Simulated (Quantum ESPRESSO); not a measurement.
## Run report: WS2, single-point calculation (part 2 of 3)

Continued. System: WS2 (6 atoms in the cell). Method: Kohn-Sham DFT of a periodic cell, PBE, DFT+U, GBRV 1.5 PBE, spin-polarised (Quantum ESPRESSO 7.5); cutoff 761.92 eV, 6×6×6 k-mesh, Gaussian smearing of 0.05 eV, collinear spins. The structure was built on a prototype by a generator; it need not be a known phase.

Geometry of the input (Å; fractional positions):
```
0.0000  3.0079  3.0079
6.0159  0.0000  6.0159
3.0079  3.0079  0.0000
W  0.0000  0.0000  0.0000
S  0.2500  0.1250  0.2500
S  0.7500  0.3750  0.7500
W  -0.0000  0.5000  0.0000
S  0.2500  0.6250  0.2500
S  0.7500  0.8750  0.7500
```

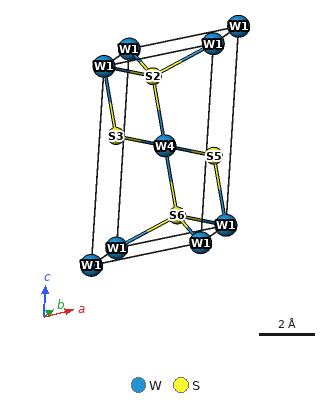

*The input geometry (ball-and-stick view of the reduced cell, seen slightly off an axis; atoms are numbered from 1 in the order of the input). An atom can appear more than once, as a periodic image.*

What the program printed, continued
```
     negative rho (up, down):  6.901E-02 6.901E-02

     total energy              =    -414.41739344 Ry
     estimated scf accuracy    <       0.00004191 Ry

     total magnetization       =    -0.00 Bohr mag/cell
     absolute magnetization    =     4.22 Bohr mag/cell

     iteration #  6     ecut=    56.00 Ry     beta= 0.70
     Davidson diagonalization with overlap
     ethr =  8.06E-08,  avg # of iterations =  4.0

     negative rho (up, down):  6.897E-02 6.897E-02

     total energy              =    -414.41739130 Ry
     estimated scf accuracy    <       0.00028404 Ry

     total magnetization       =     0.00 Bohr mag/cell
     absolute magnetization    =     4.21 Bohr mag/cell

     iteration #  7     ecut=    56.00 Ry     beta= 0.70
     Davidson diagonalization with overlap
     ethr =  8.06E-08,  avg # of iterations =  2.0

     negative rho (up, down):  6.895E-02 6.895E-02

     total energy              =    -414.41742781 Ry
     estimated scf accuracy    <       0.00000216 Ry

     total magnetization       =    -0.00 Bohr mag/cell
     absolute magnetization    =     4.21 Bohr mag/cell

     iteration #  8     ecut=    56.00 Ry     beta= 0.70
     Davidson diagonalization with overlap
     ethr =  4.16E-09,  avg # of iterations =  3.7

     negative rho (up, down):  6.893E-02 6.894E-02

     total energy              =    -414.41742893 Ry
     estimated scf accuracy    <       0.00000101 Ry

     total magnetization       =    -0.00 Bohr mag/cell
     absolute magnetization    =     4.20 Bohr mag/cell

     iteration #  9     ecut=    56.00 Ry     beta= 0.70
     Davidson diagonalization with overlap
     ethr =  1.95E-09,  avg # of iterations =  2.0

     negative rho (up, down):  6.892E-02 6.892E-02

     Magnetic moment per site  (integrated on atomic sphere of radius R)
     atom   1 (R=0.253)  charge= 10.8516  magn=  1.3532
     atom   2 (R=0.253)  charge=  4.6835  magn= -0.0164
     atom   3 (R=0.253)  charge=  4.6835  magn=  0.0164
     atom   4 (R=0.253)  charge= 10.8514  magn= -1.3532
     atom   5 (R=0.253)  charge=  4.6836  magn=  0.0164
     atom   6 (R=0.253)  charge=  4.6837  magn= -0.0164

     End of self-consistent calculation

     =================== HUBBARD OCCUPATIONS ===================
     ------------------------ ATOM    1 ------------------------
     Tr[ns(  1)] (up, down, total) =   3.27715  1.30657  4.58372
     Atomic magnetic moment for atom   1 =   1.97058
     SPIN  1
     eigenvalues:
       0.457  0.461  0.461  0.949  0.949
     eigenvectors (columns):
       0.000  0.002  0.003  0.292  0.956
       0.577 -0.816  0.010  0.003  0.001
      -0.577 -0.400  0.712  0.002 -0.002
       0.000  0.003 -0.002  0.956 -0.292
       0.577  0.417  0.702 -0.001 -0.003
     occupation matrix ns (before diag.):
       0.949  0.001 -0.001 -0.000 -0.002
       0.001  0.460  0.001  0.001 -0.001
      -0.001  0.001  0.460  0.001  0.001
      -0.000  0.001  0.001  0.949 -0.000
      -0.002 -0.001  0.001 -0.000  0.460
     SPIN  2
     eigenvalues:
       0.090  0.090  0.375  0.375  0.375
     eigenvectors (columns):
       0.388 -0.921 -0.011  0.019  0.000
       0.018 -0.002  0.816  0.015 -0.577
       0.011  0.014  0.395  0.715  0.577
       0.921  0.388 -0.019 -0.011  0.000
      -0.007  0.017 -0.421  0.699 -0.577
     occupation matrix ns (before diag.):
       0.091 -0.003  0.003 -0.000  0.005
      -0.003  0.375 -0.000 -0.004  0.000
       0.003 -0.000  0.375 -0.004 -0.000
      -0.000 -0.004 -0.004  0.091 -0.000
       0.005  0.000 -0.000 -0.000  0.375
     ------------------------ ATOM    4 ------------------------
     Tr[ns(  4)] (up, down, total) =   1.30644  3.27705  4.58349
     Atomic magnetic moment for atom   4 =  -1.97061
     SPIN  1
     eigenvalues:
       0.090  0.090  0.375  0.375  0.375
     eigenvectors (columns):
      -0.599 -0.801 -0.011  0.019  0.000
      -0.018  0.002  0.816 -0.003 -0.577
      -0.007  0.017  0.410  0.706  0.577
      -0.801  0.599 -0.019 -0.011  0.000
       0.011  0.014 -0.406  0.708 -0.577
     occupation matrix ns (before diag.):
       0.091 -0.003  0.003 -0.000  0.005
      -0.003  0.375 -0.000 -0.004  0.000
       0.003 -0.000  0.375 -0.004 -0.000
      -0.000 -0.004 -0.004  0.091 -0.000
       0.005  0.000 -0.000 -0.000  0.375
     SPIN  2
     eigenvalues:
       0.457  0.461  0.461  0.949  0.949
     eigenvectors (columns):
       0.000  0.002  0.003  0.391  0.920
       0.577 -0.816  0.028  0.003  0.000
      -0.577 -0.384  0.721  0.002 -0.003
       0.000  0.003 -0.002  0.920 -0.391
       0.577  0.432  0.693 -0.001 -0.003
     occupation matrix ns (before diag.):
       0.949  0.001 -0.001 -0.000 -0.002
       0.001  0.460  0.001  0.001 -0.001
      -0.001  0.001  0.460  0.001  0.001
      -0.000  0.001  0.001  0.949 -0.000
      -0.002 -0.001  0.001 -0.000  0.460

     Number of occupied Hubbard levels =    9.1672

 ------ SPIN UP ------------

          k = 0.0000 0.0000 0.0000 (  5245 PWs)   bands (ev):

   -63.5203 -62.7393 -27.7861 -27.7861 -27.7745 -26.7511 -26.7337 -26.7337
    -3.6545  -1.9745  -1.4339   0.6437   5.6832   5.6832   5.7076   6.5193
     6.5193   7.2302   8.4721   8.5294   8.5294   9.4129   9.4129  10.8216
    10.8216  10.8218  12.3362  12.3362  13.1947  15.6051  15.6051  16.0662
    16.1933  16.1933  16.1942  16.1985  16.1985  16.2282  18.6066

          k = 0.1179 0.1179-0.1179 (  5219 PWs)   bands (ev):

   -63.5203 -62.7392 -27.7896 -27.7869 -27.7741 -26.7508 -26.7375 -26.7346
    -3.3866  -1.9703  -1.2901   0.1697   5.8015   5.8741   5.9130   6.3466
     6.5027   6.5057   8.6726   8.7723   9.0307   9.3236   9.4706   9.7743
    10.7275  10.8025  12.7442  12.8310  13.3572  14.0278  15.1138  15.1610
    15.4636  15.4837  16.8689  17.4257  17.4519  17.5240  18.2315

          k = 0.2357 0.2357-0.2357 (  5187 PWs)   bands (ev):

   -63.5202 -62.7392 -27.7967 -27.7886 -27.7733 -26.7500 -26.7449 -26.7363
    -2.6799  -1.8694  -1.0987  -0.7183   4.5599   6.2096   6.2910   6.3603
     6.5159   7.6578   8.2128   8.5555   8.5567   8.9501   9.2086  10.2022
    10.3111  11.0830  12.5105  12.9568  13.1278  13.8783  14.6449  14.8937
    15.4555  15.5505  17.0468  17.7959  19.1259  19.1528  19.3475

          k =-0.3536-0.3536 0.3536 (  5194 PWs)   bands (ev):

   -63.5202 -62.7391 -27.8002 -27.7894 -27.7729 -26.7497 -26.7485 -26.7372
    -1.9748  -1.7789  -1.4349  -1.0438   4.0221   6.5016   6.5257   6.5409
     6.5411   7.2242   8.4754   8.5294   8.5298   9.0673   9.0755   9.4799
     9.8597  12.0180  12.2179  12.9475  13.0243  13.5510  14.9328  14.9791
    15.6663  15.8703  17.2614  18.2110  18.5780  18.6578  19.5362

          k = 0.0589-0.0589 0.0589 (  5236 PWs)   bands (ev):

   -63.5203 -62.7393 -27.7861 -27.7861 -27.7745 -26.7512 -26.7337 -26.7337
    -3.5862  -2.2533  -1.1563   0.5096   5.7265   5.7265   5.9171   6.4734
     6.4734   7.4067   8.3450   8.4588   8.4588   9.4577   9.4577  10.5176
    10.7962  10.7962  12.5061  12.5061  13.1377  15.0105  15.3931  15.3931
    15.8643  15.8643  16.4419  16.7691  16.7691  17.2569  18.0587

          k = 0.1768 0.0589-0.0589 (  5219 PWs)   bands (ev):

   -63.5203 -62.7392 -27.7896 -27.7869 -27.7741 -26.7508 -26.7375 -26.7346
    -3.4076  -1.8633  -1.3990   0.2111   5.7189   5.8008   5.8407   6.4197
     6.5779   6.7006   8.1432   8.5669   9.1381   9.5210   9.5714  10.1395
    10.7478  10.7479  12.7149  12.7268  13.3886  14.3515  14.7493  15.1426
    15.4693  15.8379  16.2883  17.0601  17.7079  18.0410  18.2020

          k = 0.2946 0.1768-0.1768 (  5194 PWs)   bands (ev):

   -63.5202 -62.7392 -27.7966 -27.7886 -27.7733 -26.7500 -26.7449 -26.7363
    -2.7667  -1.6330  -1.3271  -0.5980   4.5653   6.0977   6.1477   6.2796
     6.6983   7.5276   7.8995   8.4555   8.8863   9.0476   9.2240  10.2965
    10.4630  11.3284  12.7906  12.9912  13.2938  13.5342  14.5622  14.8757
    15.2255  15.5550  16.8527  17.5056  18.6869  19.3603  19.5652

          k =-0.2946-0.4125 0.4125 (  5176 PWs)   bands (ev):

   -63.5202 -62.7391 -27.8002 -27.7894 -27.7729 -26.7497 -26.7485 -26.7372
    -1.9784  -1.8055  -1.3921  -1.0555   4.1575   6.3181   6.4538   6.4744
     6.5843   6.8770   8.5606   8.6470   8.7771   9.0456   9.1463   9.7068
     9.8625  11.8109  12.1919  12.9860  13.1299  13.7590  14.8175  14.8524
    15.5525  15.7405  17.1422  18.0291  18.5445  18.9196  19.7031

          k =-0.1768-0.2946 0.2946 (  5192 PWs)   bands (ev):

   -63.5202 -62.7392 -27.7967 -27.7886 -27.7733 -26.7500 -26.7449 -26.7363
    -2.4918  -2.1376  -0.9019  -0.8874   4.8033   6.1186   6.3093   6.3411
     6.5369   7.4108   8.1045   8.2799   9.1016   9.3936   9.5014   9.9107
    10.2716  10.4317  12.1981  13.0409  13.1997  14.3594  14.7239  14.7880
    15.2342  15.6518  16.8724  17.6528  19.1120  19.1516  19.2799

          k =-0.0589-0.1768 0.1768 (  5207 PWs)   bands (ev):

   -63.5203 -62.7392 -27.7896 -27.7869 -27.7741 -26.7508 -26.7375 -26.7346
    -3.2374  -2.3572  -0.9270  -0.0396   5.7940   6.0253   6.0930   6.3347
     6.3966   6.9079   8.4844   8.6114   8.9428   9.2350   9.2508  10.0359
    10.6456  10.6930  12.7353  12.9196  13.4228  13.8472  14.6770  15.0640
    15.3725  15.7270  16.9214  17.2275  17.2724  18.4326  18.8465

          k = 0.1179-0.1179 0.1179 (  5224 PWs)   bands (ev):

   -63.5204 -62.7393 -27.7861 -27.7861 -27.7745 -26.7512 -26.7337 -26.7337
    -3.3877  -2.6780  -0.7181   0.1709   5.8390   5.8390   6.3517   6.3517
     6.4566   7.6592   8.2095   8.3612   8.3612   9.4707   9.4707   9.7782
    10.8267  10.8267  12.8173  12.8173  13.1240  14.0907  15.0658  15.0658
    15.6809  15.6809  16.8854  17.4645  17.4645  17.8817  18.2522

          k = 0.2357 0.0000-0.0000 (  5213 PWs)   bands (ev):

   -63.5203 -62.7392 -27.7896 -27.7869 -27.7741 -26.7508 -26.7375 -26.7346
    -3.2985  -2.2226  -1.0721   0.0679   5.7038   5.8195   5.8481   6.7623
     6.8302   6.9794   7.7358   7.9057   8.9551   9.7505   9.9101  10.1996
    10.6411  10.6451  12.4921  12.9312  13.4726  14.3975  14.4059  14.9971
    15.4656  15.7884  15.9130  17.2032  17.7773  18.7187  18.7335

          k = 0.3536 0.1179-0.1179 (  5186 PWs)   bands (ev):

   -63.5202 -62.7392 -27.7966 -27.7886 -27.7733 -26.7500 -26.7449 -26.7363
    -2.7434  -1.6040  -1.4314  -0.5580   4.8231   6.0420   6.0931   6.1762
     6.7585   6.8946   7.9728   8.3168   9.2336   9.4401   9.5126  10.2170
    10.5206  10.9278  12.6690  13.1263  13.6335  13.6860  14.5401  14.6046
    15.0951  15.5328  16.5088  17.1339  18.6351  19.1324  20.2064

          k =-0.2357-0.4714 0.4714 (  5182 PWs)   bands (ev):

   -63.5202 -62.7391 -27.8002 -27.7894 -27.7729 -26.7498 -26.7485 -26.7372
    -1.9728  -1.8671  -1.2915  -1.0981   4.5350   5.8934   6.2415   6.4057
     6.4211   6.6231   8.6358   8.7576   8.9887   9.2879   9.4582   9.8694
    10.1268  11.0926  12.5483  13.0678  13.2592  14.0348  14.5190  14.7167
    15.2961  15.4821  16.8224  17.5536  19.0033  19.5926  19.6303

          k =-0.1179-0.3536 0.3536 (  5198 PWs)   bands (ev):

   -63.5202 -62.7392 -27.7967 -27.7886 -27.7733 -26.7500 -26.7449 -26.7363
    -2.4035  -2.2215  -1.0724  -0.7326   5.2121   5.8278   6.2095   6.2216
     6.7766   6.8285   7.7456   8.9534   9.6177   9.6268   9.7413   9.7543
     9.8956  10.1689  12.1493  13.1872  13.4186  14.4630  14.4756  14.8548
    15.1740  15.4622  16.5033  17.3638  18.9095  19.2016  19.3631

          k = 0.0000-0.2357 0.2357 (  5211 PWs)   bands (ev):

   -63.5203 -62.7393 -27.7896 -27.7869 -27.7741 -26.7508 -26.7375 -26.7346
    -2.9762  -2.7394  -0.5587  -0.3509   5.7451   6.0442   6.1225   6.4034
     6.6987   7.6029   8.0397   8.0680   8.3200   9.3169   9.7009  10.3215
    10.4800  10.5903  12.5991  13.0977  13.6024  13.8469  14.3721  14.6871
    15.5086  15.6665  16.6940  17.1893  17.7338  18.6106  19.1250

          k =-0.1768 0.1768-0.1768 (  5222 PWs)   bands (ev):

   -63.5204 -62.7393 -27.7861 -27.7861 -27.7744 -26.7513 -26.7337 -26.7337
    -3.1087  -3.0388  -0.2892  -0.2364   5.9264   5.9264   6.2580   6.2580
     7.0627   7.2175   8.3273   8.3273   8.7676   9.0159   9.4500   9.4500
    10.8724  10.8724  12.9655  12.9655  13.2635  13.6054  14.9344  14.9344
    15.5944  15.5944  17.1157  17.7988  18.1318  18.1318  18.4468

          k =-0.0589 0.2946-0.2946 (  5215 PWs)   bands (ev):

   -63.5203 -62.7393 -27.7896 -27.7869 -27.7741 -26.7508 -26.7375 -26.7346
    -3.0706  -2.6190  -0.7077  -0.2105   5.7170   5.9138   5.9728   6.6911
     7.2129   7.3856   7.6098   7.7241   8.3577   9.7896   9.9821  10.0995
    10.5495  10.5625  12.4717  13.1345  13.6419  13.9836  14.3608  14.6450
    15.5135  15.7330  16.1609  17.1940  18.0956  18.6251  19.4139

          k = 0.0589 0.4125-0.4125 (  5200 PWs)   bands (ev):

   -63.5202 -62.7392 -27.7966 -27.7886 -27.7733 -26.7500 -26.7449 -26.7363
    -2.6154  -1.9121  -1.2535  -0.6085   5.2172   5.9842   6.1194   6.1426
     6.3192   7.0174   7.6418   8.9331   9.3581   9.6276   9.8475  10.0892
    10.1871  10.2762  12.3729  13.2449  13.6676  14.1072  14.3732  14.6554
    15.2134  15.4134  16.3769  17.0734  18.7401  19.1687  19.8438

          k =-0.5303-0.1768 0.1768 (  5192 PWs)   bands (ev):

   -63.5202 -62.7391 -27.8001 -27.7894 -27.7728 -26.7498 -26.7485 -26.7372
    -1.9504  -1.9157  -1.1950  -1.1673   4.9251   5.4382   6.1127   6.3115
     6.3875   6.6367   8.6862   8.7889   8.9471   9.3554   9.8734  10.1588
    10.3542  10.3686  12.7543  13.1113  13.3581  14.0040  14.4736  14.6625
    15.1343  15.3489  16.6109  17.4248  19.3133  19.4234  20.9125

          k = 0.1179 0.3536-0.1179 (  5206 PWs)   bands (ev):

   -63.5203 -62.7392 -27.7942 -27.7888 -27.7735 -26.7502 -26.7423 -26.7366
    -2.7439  -2.1643  -0.9942  -0.5578   5.5665   5.6870   6.0879   6.1208
     6.7387   6.8745   8.2315   8.3968   9.2642   9.5367   9.5986   9.9934
    10.2925  10.5261  12.6586  12.8522  13.5582  14.1024  14.3073  14.8466
    15.1549  15.5085  16.7056  17.0422  18.5994  18.8259  20.1690

          k =-0.4714-0.2357 0.4714 (  5182 PWs)   bands (ev):

   -63.5202 -62.7391 -27.7984 -27.7912 -27.7729 -26.7496 -26.7467 -26.7391
    -1.9714  -1.8688  -1.2906  -1.0987   4.5565   5.8199   6.2308   6.4109
     6.4910   6.5914   8.6572   8.8652   8.9782   9.1192   9.4780   9.9503
    10.1605  11.0806  12.4522  12.9959  13.3376  13.9517  14.5610  14.8747
    15.2517  15.3917  17.0684  17.3753  18.9785  19.5935  19.6412

          k =-0.3536-0.1179 0.3536 (  5194 PWs)   bands (ev):

   -63.5202 -62.7391 -27.7983 -27.7912 -27.7729 -26.7496 -26.7467 -26.7391
    -2.2233  -1.6199  -1.2565  -1.0724   4.4032   5.6674   5.7316   6.8019
     6.8478   7.1883   7.7958   8.4672   8.9525   9.1197   9.6776   9.8366
    10.4610  11.9705  12.5278  13.1036  13.3425  13.6303  14.0469  14.9498
    15.3468  15.4449  17.0024  17.4960  19.0322  19.1666  19.4960

          k =-0.2357 0.0000 0.2357 (  5211 PWs)   bands (ev):

   -63.5203 -62.7392 -27.7942 -27.7888 -27.7735 -26.7502 -26.7424 -26.7366
    -2.9726  -1.5936  -1.4433  -0.3527   5.1280   5.4771   5.7815   6.3393
     7.3720   7.5831   7.9644   8.0955   8.2325   9.2728   9.7694  10.4543
    10.8035  10.9081  12.6389  13.2373  13.5324  13.9680  14.1267  14.6695
    15.1958  15.6566  16.8298  17.4482  17.7206  18.6937  19.1091

          k = 0.1768 0.2946-0.0589 (  5204 PWs)   bands (ev):

   -63.5203 -62.7392 -27.7942 -27.7888 -27.7735 -26.7502 -26.7424 -26.7366
    -2.9137  -1.8368  -1.2364  -0.4083   5.2506   5.5328   5.8652   6.2652
     7.2232   7.4135   7.7863   8.0567   8.8725   9.4041   9.6898  10.3659
    10.6055  10.7505  12.6900  13.0021  13.6255  13.8798  14.3031  14.7469
    15.1673  15.6144  16.7926  17.1332  18.1856  18.7744  19.4566

          k =-0.4125-0.2946 0.5303 (  5187 PWs)   bands (ev):

   -63.5202 -62.7391 -27.7984 -27.7912 -27.7729 -26.7496 -26.7467 -26.7391
    -2.1308  -1.7209  -1.1785  -1.1722   4.3585   5.9487   6.0044   6.4168
     6.8178   6.8582   8.2729   8.6985   8.9717   9.1468   9.3631   9.8176
    10.2785  11.6924  12.4534  13.0035  13.2398  13.7294  14.3674  15.0482
    15.3215  15.4499  17.1294  17.5041  18.9484  19.2776  19.7635

          k =-0.6482-0.0589 0.2946 (  5186 PWs)   bands (ev):

   -63.5202 -62.7391 -27.7983 -27.7912 -27.7729 -26.7496 -26.7467 -26.7391
    -2.2344  -1.5651  -1.3631  -1.0065   4.6795   5.4565   5.6263   6.3184
     6.9699   7.4225   7.9142   8.1375   9.1669   9.2271   9.8256   9.9322
    10.5726  11.5840  12.5966  13.2895  13.5039  13.8781  13.9019  14.6679
    15.3170  15.3367  16.7929  17.4088  18.6710  19.0000  20.0428

          k =-0.5303 0.0589 0.1768 (  5198 PWs)   bands (ev):

   -63.5202 -62.7391 -27.7983 -27.7912 -27.7729 -26.7496 -26.7467 -26.7391
    -2.0328  -1.7722  -1.3898  -1.0317   4.9533   5.4736   5.9473   5.9791
     6.6767   6.9553   8.2642   8.7526   9.1757   9.3861  10.0517  10.0936
    10.2059  10.4710  12.6572  12.9247  13.5408  13.9589  14.5348  14.7803
    15.1312  15.2857  16.9504  17.3082  18.8034  19.0933  20.1772

          k =-0.4125 0.1768 0.0589 (  5198 PWs)   bands (ev):

   -63.5203 -62.7392 -27.7942 -27.7888 -27.7735 -26.7502 -26.7423 -26.7366
    -2.5034  -2.4610  -0.7694  -0.7583   5.7552   5.9275   6.0874   6.1851
     6.4010   6.5586   8.6048   8.9475   9.0137   9.0667   9.7849   9.8896
    10.2783  10.3477  12.5535  12.8632  13.7177  13.9470  14.4232  14.7738
    15.2408  15.4105  16.8026  16.9507  18.6683  18.8936  20.3455

          k =-0.5893-0.1179 0.3536 (  5206 PWs)   bands (ev):

   -63.5202 -62.7391 -27.7983 -27.7912 -27.7729 -26.7496 -26.7467 -26.7391
    -2.1652  -1.5931  -1.4439  -0.9943   5.0842   5.3876   5.7075   5.7674
     6.8569   7.3841   7.9730   8.3700   9.2200   9.5388   9.9260  10.0464
    10.4524  10.8677  12.7497  13.0277  13.5714  14.0058  14.3259  14.5351
    15.2250  15.2424  16.8126  17.3158  18.6710  18.8132  20.7321

          k =-0.4714-0.0000 0.4714 (  5186 PWs)   bands (ev):

   -63.5202 -62.7391 -27.7959 -27.7958 -27.7727 -26.7494 -26.7440 -26.7440
    -1.6070  -1.5902  -1.4449  -1.4306   4.8356   5.1143   5.4762   6.1516
     6.9504   7.3706   7.9638   7.9831   9.2694   9.3580  10.0353  10.3879
    10.7880  11.0005  12.6227  13.2500  13.4435  13.9093  14.2493  14.7227
    14.9939  15.2381  16.9187  17.1915  18.6700  19.1410  20.7521

          k =-0.4125-0.0589 0.5303 (  5188 PWs)   bands (ev):

   -63.5202 -62.7391 -27.7959 -27.7958 -27.7727 -26.7494 -26.7440 -26.7440
    -1.6053  -1.5923  -1.4414  -1.4338   4.9143   4.9622   5.6640   5.9757
     7.1443   7.2443   7.9066   8.0282   9.3063   9.3285  10.0354  10.3866
    10.7911  10.9960  12.6680  13.0659  13.6922  13.8616  14.1585  14.7140
    15.0652  15.2092  16.9251  17.1669  18.8339  18.9662  20.7301

 ------ SPIN DOWN ----------
```

The PBE+U single point behind this (6 atoms in its input) needed 3.7 min of wall time on 2 MPI ranks of Arm Neoverse V2. The host was shared, so the time is rough.
